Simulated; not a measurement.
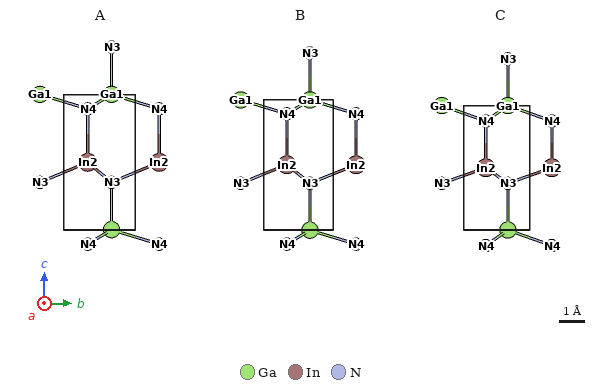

3 geometries from one relaxation of solid InGaN2 (a generated structure, set up in P3m1), in shuffled order. A ball-and-stick model of the cell of the calculation, seen along the a axis.

Method: DFT, PBE, plane waves, PAW. Settings: plane-wave cutoff 420 eV; k-point mesh 12 × 12 × 4; occupations fermi dirac; smearing width 0.02 eV; no spin polarisation; cell and atoms relaxed; force threshold 0.005 eV/Å.

**Put them in the order of the run, from the start to the converged end.**

C, B, A. They are steps 0, 1, 10, at +2.357 eV per cell of the calculation, +0.362 eV per cell of the calculation relative to the last. After 8 accepted moves (10 points after the start) the energy has fallen by 2.357 eV per cell of the calculation. The largest force component goes from 4.3 to 0.0013 eV/Å. The pressure goes from 65.48 to 0.01 GPa. The SCF was repeated twice at an unchanged geometry on a basis and grid sized afresh for the cell, which shifted the energy by 91.0 meV per cell of the calculation at most. The largest move relative to the cell is that of N3, 0.13 Å along −c. Largest moves by element: N 0.13 Å, Ga 0.01 Å. In stays in place. The volume changes by +27.8 %, with a = b 3.132 → 3.396 Å (+8.4 %), c 5.115 → 5.561 Å (+8.7 %). Near-neighbour distances that change, for instance: In2–N4 1.918 → 2.197 Å, In2–N3 1.918 → 2.126 Å, Ga1–N4 1.918 → 2.049 Å, Ga1–N3 1.918 → 1.946 Å. Among the angles between lasting bonds that change: N3–In2–N3 109.5° → 106.0°, In2–N3–In2 109.5° → 106.0°, Ga1–N3–In2 109.5° → 112.7°. The space group stays P3m1 (No. 156). Cost: 56 s on 2 threads of Intel(R) Xeon(R) Platinum 8375C CPU @ 2.90GHz (Ice Lake), with other jobs on the host, peak memory 0.48 GiB.
